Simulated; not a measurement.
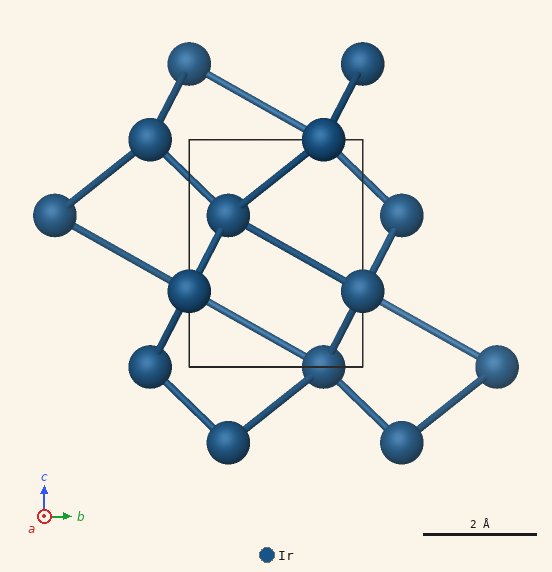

This is the input geometry for a relaxation of crystalline Ir (built on the trigonal selenium_152 type) (coarse preliminary run). Style: ball-and-stick. Shown: the cell of the calculation, along the a axis.

Case: trigonal selenium type (P3_121, No. 152).

Theory: DFT PBEsol, scalar-relativistic, plane waves, PAW.

Input file:
```yaml
crystal:
  lattice:
    - [3.5455382034, 0.0, 0.0]
    - [-1.7727691017, 3.0705261543, 0.0]
    - [0.0, 0.0, 4.0225317782]
  atoms:
    - { symbol: Ir, position: [0.2254, 0.0, 0.3333333333] }
    - { symbol: Ir, position: [0.0, 0.2254, 0.6666666667] }
    - { symbol: Ir, position: [0.7746, 0.7746, 0.0] }
basis:
  ecutwfc: 420
kpoints:
  mp_grid: { grid: [6, 6, 4] }
hamiltonian:
  xc: pbesol
scf:
  occupations: { method: gaussian, width: 0.1 }
  lower_state_search: "off"
output:
  forces: true
  stress: true
  eigenvalues: true
relax:
  adjacent_minimum: "off"
  f_tol: 0.04
  max_steps: 70
  cell: { stress_tol: 0.4 }
```

Q: What does the optimiser find from here?

A: The largest moves relative to the cell, 0.40 Å, are those of Ir1, Ir2 and Ir3. Ir2 goes along +b. The volume changes by +12.1 %, with a = b 3.546 → 3.682 Å (+3.8 %), c 4.023 → 4.181 Å (+4.0 %). Near-neighbour distances that change, for instance: Ir1–Ir2 1.927 → 2.542 Å, Ir1–Ir2 (another image) 2.790 → 2.542 Å. Among the angles between lasting bonds that change: Ir2–Ir1–Ir3 156.3° → 180.0°, Ir2–Ir1–Ir3 65.5° → 87.2°, Ir2–Ir1–Ir3 161.2° → 180.0°. The space group (tolerance 0.01 Å) goes from P3_121 (No. 152) to R-3m (No. 166). The energy falls by 3902 meV per atom in 6 accepted moves (7 points after the start). Largest force component: 29 eV/Å at the start, 0.0013 eV/Å at the end. Pressure: 180.58 GPa at the start and −0.17 GPa at the end. The SCF was repeated once at an unchanged geometry on a basis and grid sized afresh for the cell, which shifted the energy by 0.5 meV per atom at most. The run took roughly 29 core-seconds on a shared host.

The structure at the end:

```xyz
3
Lattice="3.6816 0.0000 0.0000 -1.8408 3.1883 0.0000 0.0000 0.0000 4.1815" Properties=species:S:1:pos:R:3 pbc="T T T"
Ir    1.2273    0.0000    1.3938
Ir    3.0679    1.0629    2.7877
Ir    1.2271    2.1254    4.1815
```

After the run, drawn alike:

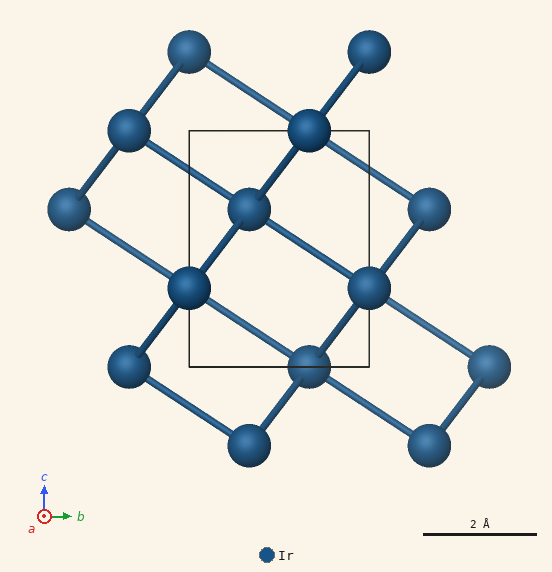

Limits of the set-up: the k-point mesh may be coarse for a cell with partly filled bands.
